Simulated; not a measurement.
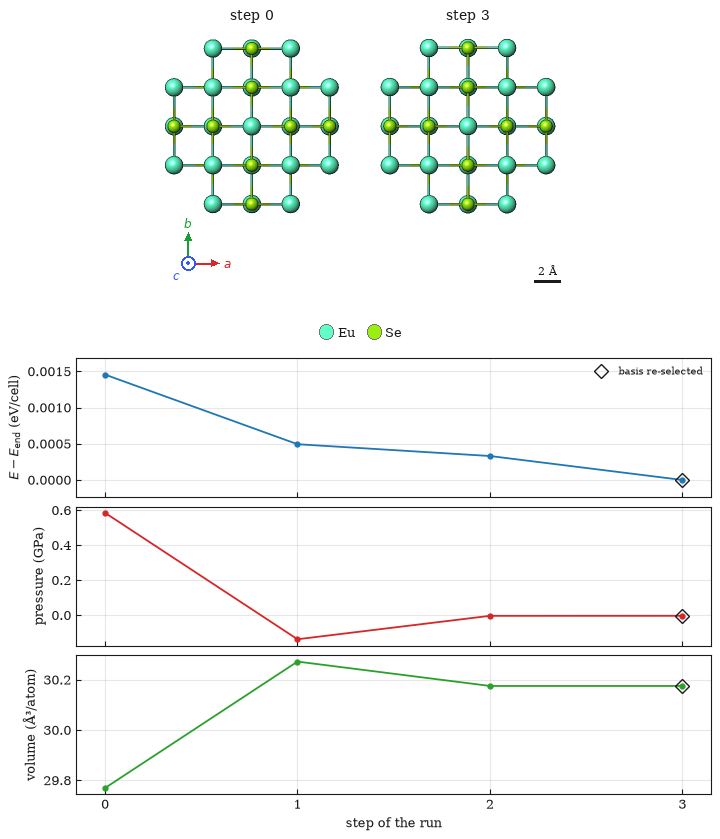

First and last geometry of a relaxation of solid EuSe (a generated structure, set up in Fm-3m), with the history of the run. Style: ball-and-stick. Shown: the conventional cell (4 times the calculation's cell), along the c axis. Lengths and directions refer to the drawn axes.

Computed with DFT PBE+U, scalar-relativistic, plane waves, PAW. Settings: plane-wave cutoff 420 eV; k-point mesh 8 × 8 × 8; occupations gaussian; smearing width 0.02 eV; U Eu 6.0 eV; collinear spin; cell and atoms relaxed; force threshold 0.005 eV/Å; at most 80 steps.

Did the run converge, and what did it change?

It converged. No atom moves by more than 0.005 Å relative to the cell. Cell: a = b = c 6.199 → 6.227 Å (+0.5 %). Volume +1.4 %. Some distances before and after: Eu–Se 3.099 → 3.113 Å. The space group stays Fm-3m (No. 225). The energy falls by 1.5 meV per cell of the calculation in 2 accepted moves (3 points after the start). All forces vanish by symmetry, so only the cell relaxes. Pressure: 0.59 GPa at the start and 0.00 GPa at the end. At 1 point the geometry stayed and the basis and grid were re-selected for the new cell (energy shift of 0.3 meV per cell of the calculation at most each time).

Run time: the PBE+U cell relaxation behind this (2 atoms in its input) took 4 s of wall time on 8 threads of Arm Neoverse V2, with a peak memory of 0.52 GiB. Launch command: `dft run input.yaml --threads 8 --pin off --max-ram 14336MiB --backend cpu --events-out ev --progress --plain --runs-dir out`. The host was shared with other jobs. The program was a development build.
